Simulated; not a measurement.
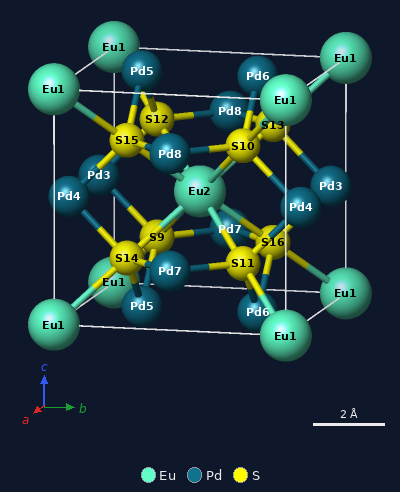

**Figure 1.** The input geometry (ball-and-stick view of the cell of the calculation, seen slightly off an axis; atoms are numbered from 1 in the order of the input). Near neighbours in the crystal (not all of them lie inside the picture): Eu has 8 S at 2.92 to 2.93 Å; Pd has 4 S at 2.39 Å; S has 2 Eu at 2.92 to 2.93 Å and 3 Pd at 2.39 Å.

## Band-structure calculation of EuPd$_{3}$S$_{4}$ (part 1 of 2)

The run: band-structure calculation of EuPd$_{3}$S$_{4}$ (16 atoms in the cell). Method and program: DFT PBE+U, scalar-relativistic, plane waves, PAW, Ueff = 6 eV on Eu f, spin-polarised.

Figures and captions count atoms from 1; the log counts them from 0 in places.

**Input file**
```yaml
crystal:
  lattice:
    - [6.7543321137, 0.0, 0.0]
    - [0.0, 6.7543321137, 0.0]
    - [0.0, 0.0, 6.7543321137]
  atoms:
    - { symbol: Eu, position: [0.0, 0.0, 0.0], spin: 7.43 }
    - { symbol: Eu, position: [0.5, 0.5, 0.5], spin: 7.43 }
    - { symbol: Pd, position: [0.2501233999, 0.0, 0.5], spin: 0.05 }
    - { symbol: Pd, position: [0.7498766001, 0.0, 0.5], spin: 0.05 }
    - { symbol: Pd, position: [0.5, 0.2501233999, 0.0], spin: 0.05 }
    - { symbol: Pd, position: [0.5, 0.7498766001, 0.0], spin: 0.05 }
    - { symbol: Pd, position: [0.0, 0.5, 0.2501233999], spin: 0.05 }
    - { symbol: Pd, position: [0.0, 0.5, 0.7498766001], spin: 0.05 }
    - { symbol: S, position: [0.2499605272, 0.2499605272, 0.2499605272] }
    - { symbol: S, position: [0.7500394728, 0.7500394728, 0.7500394728] }
    - { symbol: S, position: [0.7500394728, 0.7500394728, 0.2499605272] }
    - { symbol: S, position: [0.2499605272, 0.2499605272, 0.7500394728] }
    - { symbol: S, position: [0.2499605272, 0.7500394728, 0.7500394728] }
    - { symbol: S, position: [0.7500394728, 0.2499605272, 0.2499605272] }
    - { symbol: S, position: [0.7500394728, 0.2499605272, 0.7500394728] }
    - { symbol: S, position: [0.2499605272, 0.7500394728, 0.2499605272] }
basis:
  ecutwfc: 420
  ecutrho_ratio: 4
kpoints:
  mp_grid: { grid: [4, 4, 4] }
  band_path:
    path:
      - [[0.0, 0.0, 0.0], [0.0, 0.5, 0.0], [0.5, 0.5, 0.0], [0.0, 0.0, 0.0], [0.5, 0.5, 0.5], [0.0, 0.5, 0.0]]
      - [[0.5, 0.5, 0.5], [0.5, 0.5, 0.0], [0.5, 0.0, 0.0]]
    npoints: 10
hamiltonian:
  xc: pbe
  hubbard: { sites: [{ species: Eu, l: f, u_eff: 6.0 }] }
scf:
  occupations: { method: gaussian, width: 0.05 }
  lower_state_search: "off"
  n_extra_bands: 66
output:
  forces: true
  stress: true
  eigenvalues: true
  populations: true
  hubbard: { sites: [{ species: Eu, l: f }] }
  dos: { projected: true, de: 0.02, nscf_kmesh: { grid: [6, 6, 6] } }
  bader: false
magnetization:
  spin_polarized: true
checkpoint:
  read: start.run
  write: ck
  compress: false
  write_wavefunctions: false
  write_every: 100000
```

Run as:
```bash
dft run input.yaml --threads 8 --pin off --max-ram 22528MiB --backend cpu --events-out ev --progress --plain --runs-dir out
```

**Output**
```
Eu: projections on atomic orbitals take those of the free atom [Kr 4d10] 4f7 5s2 5p6 5d0 6s2, of charge +0.00 (hamiltonian.pseudopotentials.projection_atoms); the dataset's partial waves leave at most 1.0e-3 of an orbital's norm unspanned inside its sphere
Pd: projections on atomic orbitals take those of the free atom [Ar 3d10] 4s2 4p6 4d10, of charge +0.00 (hamiltonian.pseudopotentials.projection_atoms); the dataset's partial waves leave at most 1.0e-5 of an orbital's norm unspanned inside its sphere
S: projections on atomic orbitals take those of the free atom [Ne] 3s2 3p4, of charge +0.00 (hamiltonian.pseudopotentials.projection_atoms); the dataset's partial waves leave at most 1.6e-7 of an orbital's norm unspanned inside its sphere
scf.n_extra_bands = 66 over 95 filled bands (N_el = 190.0): the run solves 161 bands
Engine: dft, aarch64-unknown-linux-gnu
Pseudopotentials: kind: paw
Pseudopotential: Eu, paw, valence charge 17, recommended cutoff 420 eV (normal), Eu.paw
Pseudopotential: Pd, paw, valence charge 18, recommended cutoff 420 eV (normal), Pd.paw
Pseudopotential: S, paw, valence charge 6, recommended cutoff 420 eV (normal), S.paw
Functional definition: PBE
  parameter kappa = 0.804
  parameter beta = 0.06672455060314922
  exchange = pbe_x(kappa = kappa, mu = beta*pi^2/3)
  correlation = pbe_c(beta = beta)
Crystal: 16 atoms, lattice volume = 308.139 Å³
Basis set: ecut = 420 eV, 6031 PW (Γ), exchange–correlation on 96×96×96 points (8 copies of the dense FFT grid, shifted against one another)
Bands: 161, of which v1, the nominal top of the filled ones, is band 95 counted from 1 (94 counted from 0)
Symmetry: 24 space group operations
Space group: Pm-3 (ITA 200), of the structure as read, at distance tolerance 6.8e-5 Å
Magnetic group: BNS 200.14 (UNI 1516), of the structure as read, at distance tolerance 6.8e-5 Å
k-points: 11 of 64
Non-local potential: Eu, projectors of the file, l = 0: 3, l = 1: 2, l = 2: 2, l = 3: 3
Non-local potential: Pd, projectors of the file, l = 0: 2, l = 1: 2, l = 2: 2, l = 3: 1
Non-local potential: S, projectors of the file, l = 0: 2, l = 1: 2, l = 2: 2
PAW form: soft (Blöchl's): semilocal exchange-correlation on the pseudo side does not see the compensation charge
PAW one-centre angular grid: Eu, 590 points (default); XC on 64 Gauss nodes
PAW one-centre angular grid: Pd, 590 points (default); XC on 64 Gauss nodes
PAW one-centre angular grid: S, 110 points (default); XC on 64 Gauss nodes
Initial density: read from a saved state, or passed on in memory by an earlier SCF of this step, an earlier step, the calling program or the single point that the run made first
Starting moments: Σ|m| = 15.16 μB on 8 of 16 sites; this step starts from the density that it was given
Initial wavefunctions: pseudopotential atomic-orbital guess
Functional: x = pbe(κ = 0.804, μ = 0.2195149727645171), c = pbe(β = 0.06672455060314922)
iter 1 solved again at ethr=6.86e-8 eV; its pass at ethr=3.10e-3 eV (dr2=1.30e-4 eV) is discarded
SCF iter   1: F=—  HF=-66599.020980 eV  |F-HF|=—  |Δ(HF+E_count)|=         —  Δρ=2.22e-7 (↑2.22e-7 ↓1.49e-7)  dr2=2.98e-10  dr2_m=1.23e-11  M=13.676 μB ∫|m|=14.129 μB  β_m=0.30  ethr=6.86e-8  ⟨swp⟩=4.9  Hψ=26430  notcnv=0  defer=1
eigensolver tolerance schedule: the retry pair's looser diagonalisation over-reported the residual by 437984.69 of it (diagonalisation noise at an unbounded share of the residual, at the tolerance the schedule requests for it); recorded, not acted on — ethr = c·dr2/N_el stays at c = 1.0e-1
preconditioner: auto → Resta (q_TF=auto, 2.517 Å⁻¹)  ε∞=4.4  [insulator: Δε(μ)=0.118 eV  Ē_g=13.459 eV  σ=0.050 eV  W_gap=0.76  n_scr=80 (ndim 8)  ℏωp=24.8 eV  f_vac=0.005  D(μ)=1.70/eV (n_scr^D=6)  ε∞_Penn≈4.4]
spin=Collinear: Resta preconditioning applied to the charge; magnetization (m = ρ↑ − ρ↓) channel mixes plain (no charge-response kernel on spin).
SCF iter   2: F=—  HF=-66599.020806 eV  |F-HF|=—  |Δ(HF+E_count)|=   1.74e-4  Δρ=1.15e-7 (↑1.15e-7 ↓1.09e-7)  dr2=8.42e-11  dr2_m=7.58e-13  M=13.676 μB ∫|m|=14.129 μB  β_m=0.29  ethr=1.00e-12  ⟨swp⟩=10.3  Hψ=16376  notcnv=0
SCF iter   3: F=-66599.020806 eV  HF=-66599.020806 eV  |F-HF|=0.00e0  |Δ(HF+E_count)|=  2.91e-11  Δρ=7.27e-8 (↑7.27e-8 ↓6.66e-8)  dr2=2.80e-11  dr2_m=3.18e-13  M=13.676 μB ∫|m|=14.129 μB  ethr=1.00e-12  ⟨swp⟩=1.0  Hψ=7204  notcnv=0
SCF 1 converged in 3 iterations: F = -66599.020806 eV  dr2 = 2.80e-11
  greatest PAW one-centre occupation: 1.000 electrons in one spin orbital (limit 2), on the Eu atom at site 0 (counted from 0), in its partial waves of l = 0
NSCF: frozen V_eff on 72 k-points
NSCF: frozen V_eff on 24 k-points
SCF converged after 3 iterations
Magnetization: 13.6758 μB (101.8379 up, 88.1621 down)
Absolute magnetization: 14.1283 μB (∫|ρ↑−ρ↓|, with the PAW one-centre terms)
Spin contamination: 0.1682 ħ² per cell (⟨S²⟩ above its minimum at these occupations)
Per-site moments (μB) at R_I (Å): [(6.758241343408516, 1.2062530473702864), (6.759068855696286, 1.2066340210049769), (0.005886403224006928, 0.9850571375495756), (0.0058864032240067, 0.9850571375495756), (0.00588640322400612, 0.9850571375495756), (0.005886403224006021, 0.9850571375495756), (0.005886403224006063, 0.9850571375495756), (0.005886403224006045, 0.9850571375495756), (-0.024826172898274098, 0.9850571375495756), (-0.024826172898274164, 0.9850571375495756), (-0.024826172898274153, 0.9850571375495756), (-0.024826172898273928, 0.9850571375495756), (-0.02482617289827412, 0.9850571375495756), (-0.024826172898274084, 0.9850571375495756), (-0.024826172898274605, 0.9850571375495756), (-0.024826172898274722, 0.9850571375495756)]
Free energy (F): -66599.020806 eV
Harris-Foulkes:  -66599.020806 eV  (|F-HF|=0.00e0)
Internal energy: -66599.018677 eV  (E = F + TS)
E sigma→0 (E₀):  -66599.019741 eV
Entropy (-TS):   -0.002129 eV (-0.133 meV/atom)
Fermi energy:    11.182755 eV
--- Per-component energies (eV) ---
  E_band       = -1567.668407
  E_kinetic    = 4644.910776
  E_local      = -20103.005411  (includes V_loc(G=0)·N_el)
  E_nonlocal   = 2477.147058
  E_hartree    = 8146.337924
  E_xc         = -2146.199753
  E_vxc        = -2378.948150  (∫ρ·V_xc dr)
  E_hubbard    = 0.820230  (on-site DFT+U / exact-exchange correction)
  E_vhub       = -39.791242  (the Hubbard potential's part of the band-sum identity)
  E_paw        = -40080.270975  (= ΣΔE_a)
  E_vpaw       = -2460.658726  (= ΣTr[D̂ρ^β])
  E_aug_tail   = 0.001249  (compensation charges beyond the density's cutoff)
  E_ewald      = -19538.759774
  E_smearing   = -0.002129  (= −TS)
  E_closure    = 0.000000  (closes the sum)
  Σ components = -66599.020806   (vs F -66599.020806, Δ=0.00e0)
--- Forces (eV/Å), atoms counted from 1 ---
  atom   1  Eu    -0.00000000     0.00000000     0.00000000
  atom   2  Eu     0.00000000    -0.00000000     0.00000000
  atom   3  Pd    -0.00130604     0.00000000     0.00000000
  atom   4  Pd     0.00130604     0.00000000     0.00000000
  atom   5  Pd     0.00000000    -0.00130604     0.00000000
  atom   6  Pd    -0.00000000     0.00130604     0.00000000
  atom   7  Pd     0.00000000     0.00000000    -0.00130604
  atom   8  Pd     0.00000000     0.00000000     0.00130604
  atom   9  S      0.00224150     0.00224150     0.00224150
  atom  10  S     -0.00224150    -0.00224150    -0.00224150
  atom  11  S     -0.00224150    -0.00224150     0.00224150
  atom  12  S      0.00224150     0.00224150    -0.00224150
  atom  13  S      0.00224150    -0.00224150    -0.00224150
  atom  14  S     -0.00224150     0.00224150     0.00224150
  atom  15  S     -0.00224150     0.00224150    -0.00224150
  atom  16  S      0.00224150    -0.00224150     0.00224150
  max |Σ_I F_I| component: 9.97e-18 eV/Å
--- Stress (GPa, compression-positive) ---
        0.006912      -0.000000       0.000000
       -0.000000       0.006912       0.000000
        0.000000       0.000000       0.006912
  P = ⅓ Tr σ = 0.0069 GPa (0.069 kbar)
--- Band table (eV; the first three rows and the last of 22) ---
  k-point 0 ↑: bands = ["-73.3037", "-73.3036", "-73.3036", "-73.3030", "-73.3030", "-73.3030", "-39.2427", "-39.2427", "-39.2427", "-39.2407", "-39.2407", "-39.2407", "-39.2403", "-39.2403", "-39.2403", "-39.2396", "-39.2396", "-39.2396", "-38.6290", "-38.6290", "-38.6284", "-38.6109", "-38.6109", "-38.6109", "-28.2957", "-28.2953", "-7.2961", "-7.2961", "-7.2961", "-7.2299", "-7.2299", "-7.2299", "-2.7105", "-1.5734", "-1.5734", "-1.5734", "-1.3299", "-1.3299", "-1.3299", "-1.1624", "4.8865", "4.8865", "5.4438", "5.7554", "5.7554", "5.7554", "6.0389", "6.0389", "6.4164", "6.4164", "6.4164", "6.5734", "6.5734", "6.5734", "7.2555", "7.2555", "7.2555", "7.9826", "7.9826", "8.3454", "8.4598", "8.4598", "8.4598", "8.4992", "8.4992", "8.4992", "8.5255", "8.5255", "8.5255", "8.6514", "8.6514", "8.9687", "8.9687", "8.9687", "9.3405", "9.3405", "9.3405", "9.5591", "9.6657", "9.8457", "9.8458", "9.8458", "9.8458", "9.9214", "9.9214", "9.9214", "10.0002", "10.0002", "10.0002", "10.0519", "10.0519", "10.0519", "10.5294", "10.5294", "10.5294", "10.5826", "10.6163", "10.6163", "10.6163", "10.6653", "10.6653", "10.6653", "11.6577", "12.1734", "12.1734", "13.1087", "13.1087", "13.1087", "13.8887", "13.8887", "13.9845", "15.7903", "15.7903", "15.7903", "15.9226", "16.2542", "16.2542", "16.6591", "16.6591", "16.9210", "16.9897", "16.9897", "16.9897", "18.0983", "18.0983", "18.0983", "18.9700", "18.9700", "19.2912", "19.2912", "19.2912", "19.4223", "19.4223", "19.4223", "19.6778", "19.6778", "19.6778", "20.2462", "20.2462", "20.2462", "21.6576", "21.6576", "21.6576", "21.8525", "21.8525", "21.8525", "22.3593", "22.3593", "22.5628", "22.5628", "22.5628", "22.8718", "23.0643", "23.0643", "23.0643", "25.2967", "25.2967", "25.2967", "25.7569", "25.8510", "25.8785"]
```

The run behind this (16 atoms in its input, 3 SCF iterations) took 86 s on 8 threads of Arm Neoverse V1, with a peak memory of 5.3 GiB. The host was shared, so the time is rough. The program was a development build.
